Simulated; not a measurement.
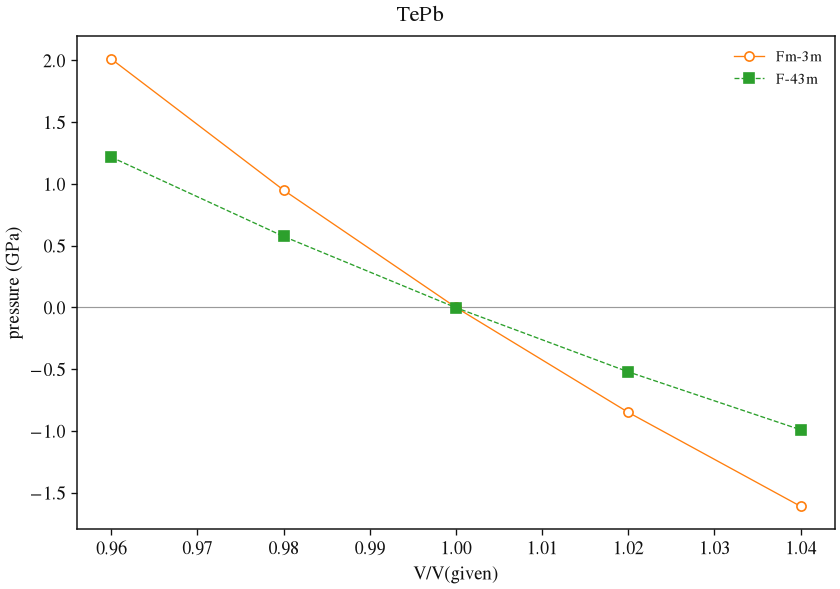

The picture above shows the pressure against V/V(given), with one curve for each structure, for TePb.

Computed with an electronic-structure code: plane-wave density functional theory, PAW datasets, Gaussian smearing 0.05 eV: equation of state, the given cell scaled in volume with shape and atoms relaxed at each volume (as far as symmetry leaves them free); third-order Birch-Murnaghan fit. Level: PBEsol, no spin polarisation.

```csv
setting,value
PAW set,soft_2
wave cutoff,420 eV
k mesh,8×8×8
symmetry use,detected
```

V(given) differs: Fm-3m 33.43 Å³/atom, F-43m 46.77 Å³/atom.

Tabulate the plotted points.

Fm-3m:
| V/V(given) | pressure (GPa) |
| --- | --- |
| 0.96 | 2.012 |
| 0.98 | 0.950 |
| 1.00 | 0.000 |
| 1.02 | −0.850 |
| 1.04 | −1.611 |

F-43m:
| V/V(given) | pressure (GPa) |
| --- | --- |
| 0.96 | 1.217 |
| 0.98 | 0.575 |
| 1.00 | −0.002 |
| 1.02 | −0.522 |
| 1.04 | −0.991 |

Keep in mind: the elastic constants find this structure unstable (F-43m).

Run times: 10 of the runs behind this (PBEsol single point; inputs of 2 atoms) took 1.2 to 9.6 s of wall time each (median 2.4 s), on 4 threads (processor not recorded). The program was a development build.
